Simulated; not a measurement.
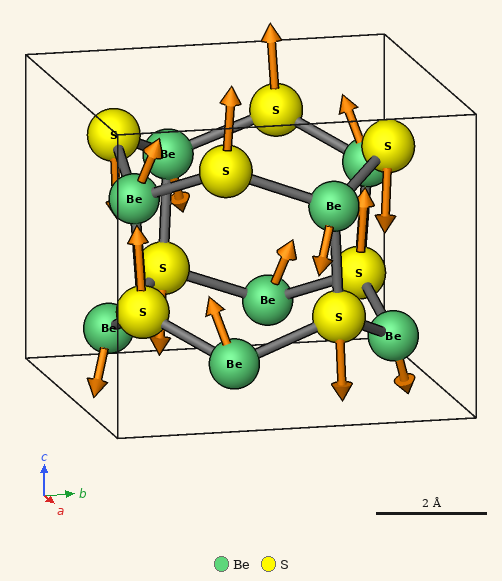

Normal modes of crystalline BeS (a generated structure), space group I4cm (No. 108), at the zone centre. The optical levels lie at 159, 222, 268 (×2), 286, 311 (×3), 377, 384, 429, 462 (×2), 542 (×2), 555, 557, 567 (×2), 590, 622 cm⁻¹. One mode is drawn. The orange arrows give the relative displacements of the atoms. The picture is a ball-and-stick view of the conventional cell (2 times the calculation's cell), seen slightly off an axis. Lengths and directions refer to the drawn axes.

The calculation used an electronic-structure code, DFT PBE, scalar-relativistic, plane waves, PAW. Set-up: plane-wave cutoff 420 eV; k-point mesh 6 × 6 × 6; occupations fixed; no spin polarisation.

Frequencies are those without the non-analytic (LO–TO) term.

To which level does it belong?

The level at 286 cm⁻¹. This is the B₂ mode, optical level 4 of 15, counted from below (close levels taken together), Raman-active by symmetry. Atoms of one kind move against one another, with no net shift of any sublattice; it mainly bends the Be–S bonds; the kinetic energy is shared as S 86 %, Be 14 %.

The PBE phonon run behind this took 18 min of wall time on one thread of Arm Neoverse V1, with a peak memory of 1.6 GiB. Command: `dft run input.yaml --threads 1 --pin off --max-ram 2560MiB --backend cpu --events-out ev --progress --plain --runs-dir out`. The host was shared, and the program was a development build.
